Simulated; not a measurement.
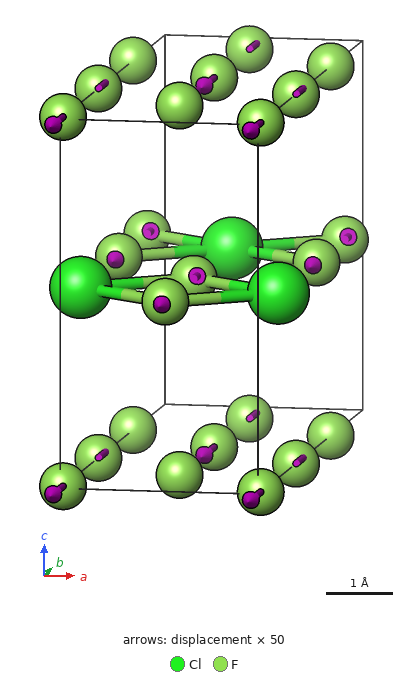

This is a relaxation of solid ClF$_{5}$ (built on the LiMg5-38 type type). The starting structure is drawn; purple arrows show the displacements (the part carried along by the change of the cell is left out), 50 times their true length.

The picture is a ball-and-stick view of the conventional cell (2 times the calculation's cell), seen slightly off an axis. Lengths and directions refer to the drawn axes.

Theory: DFT, r2SCAN+rVV10, plane waves, PAW. Settings: plane-wave cutoff 500 eV; k-point mesh 4 × 8 × 8; occupations fermi dirac; smearing width 0.03 eV; no spin polarisation; cell and atoms relaxed; force threshold 0.01 eV/Å; at most 120 steps.

**What happened in the run?**

After 6 accepted moves (8 points after the start) the energy has fallen by 53.8 meV per cell of the calculation. The largest force component goes from 0.076 to 0.00091 eV/Å. Pressure: −0.73 GPa at the start and 0.00 GPa at the end. At 2 points the geometry stayed and the basis and grid were re-selected for the new cell (energy shift of 4.8 meV per cell of the calculation at most each time). The largest moves relative to the cell, 0.021 Å, are those of F atoms. Cl stays in place. The drawn cell changes as follows: a 3.080 → 3.097 Å (+0.6 %), b 8.568 → 8.478 Å (−1.1 %), c 5.721 → 5.303 Å (−7.3 %); the volume changes by −7.8 %. Among the contacts that change: Cl–F 1.930 → 1.936 Å. The space group stays Cmmm (No. 65). The run took 2.1 min on 2 threads of Arm Neoverse V1 (shared host), peak memory 0.8 GiB.
